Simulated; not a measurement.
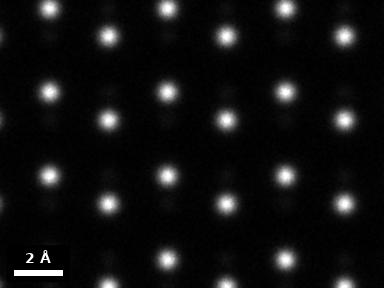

HAADF-like image of YN (P6_3/mmc, No. 194). Simulation: incoherent imaging, intensity Z^1.8 per atom, probe width 0.59 Å, thin sample. The probe carries 15 % of its weight in a tail 2.5 times as wide. Shot noise was added. Structure: coordinates from a relaxation with DFT PBEsol, scalar-relativistic, plane waves, PAW; the starting structure was generated, so it need not be a known form of this composition.

```xyz
4
Lattice="3.9891 0.0000 0.0000 -1.9945 3.4546 0.0000 0.0000 0.0000 4.8658" Properties=species:S:1:pos:R:3 pbc="T T T"
Y     1.9945    1.1515    3.6494
Y     0.0000    2.3031    1.2165
N     1.9945    1.1515    1.2165
N     0.0000    2.3031    3.6494
```

**Which beam direction gives this image, [100], [310], [001] or [102]? (Directions equivalent by symmetry count as one.)**

[100]. The projected cells are 3.45 × 4.87 Å, 90° for [100]; 1.31 × 4.87 Å, 90° for [310]; 3.99 × 3.99 Å, 120° for [001]; 1.85 × 3.45 Å, 90° for [102], and the image repeats as the [100] one does.

Cost: the PBEsol cell relaxation behind this (4 atoms in its input) took 52 s (wall time) on 4 threads (processor not recorded). The program was a development build.
